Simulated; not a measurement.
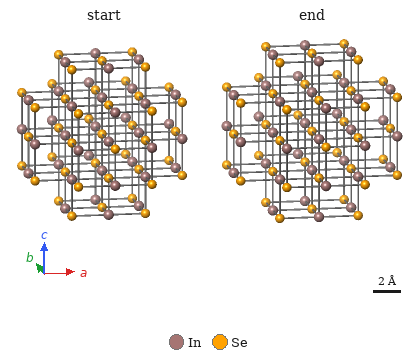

The structure of a crystal of InSe (a generated structure, set up in Fm-3m) (coarse preliminary run) before (left) and after (right) a relaxation, at one scale.

Style: ball-and-stick. Shown: the conventional cell (4 times the calculation's cell), slightly off an axis. Lengths and directions refer to the drawn axes.

Method: DFT PBE, scalar-relativistic, plane waves, PAW.

The input:
```yaml
crystal:
  lattice:
    - [0.0, 2.79189615, 2.79189615]
    - [2.79189615, 0.0, 2.79189615]
    - [2.79189615, 2.79189615, 0.0]
  atoms:
    - { symbol: In, position: [0.0, 0.0, 0.0] }
    - { symbol: Se, position: [0.5, 0.5, 0.5] }
basis:
  ecutwfc: 420
kpoints:
  mp_grid: { grid: [6, 6, 6] }
hamiltonian:
  xc: pbe
scf:
  occupations: { method: gaussian, width: 0.1 }
  lower_state_search: "off"
output:
  forces: true
  stress: true
  eigenvalues: true
relax:
  adjacent_minimum: "off"
  f_tol: 0.04
  max_steps: 70
  cell: { stress_tol: 0.4 }
```

Command:
```bash
dft run input.yaml --threads 1 --pin off --max-ram 2560MiB --backend cpu --events-out ev --progress --plain --runs-dir out
```

Summarise the run.

Answer. The energy falls by 159 meV per atom in 3 accepted moves (4 points after the start). All forces vanish by symmetry, so only the cell relaxes. The pressure goes from 13.71 to 0.02 GPa. The SCF was repeated once at an unchanged geometry on a basis and grid sized afresh for the cell, which shifted the energy by 0.6 meV per atom at most. The atoms keep their places relative to the cell (all moves are under 0.005 Å). Cell: a = b = c 5.584 → 5.939 Å (+6.4 %). Volume +20.3 %. Some distances before and after: In1–Se2 2.792 → 2.970 Å. The space group stays Fm-3m (No. 225). The run took 4.9 s on 1 thread of Intel(R) Xeon(R) Platinum 8375C CPU @ 2.90GHz (Ice Lake) (shared host), peak memory 0.39 GiB.
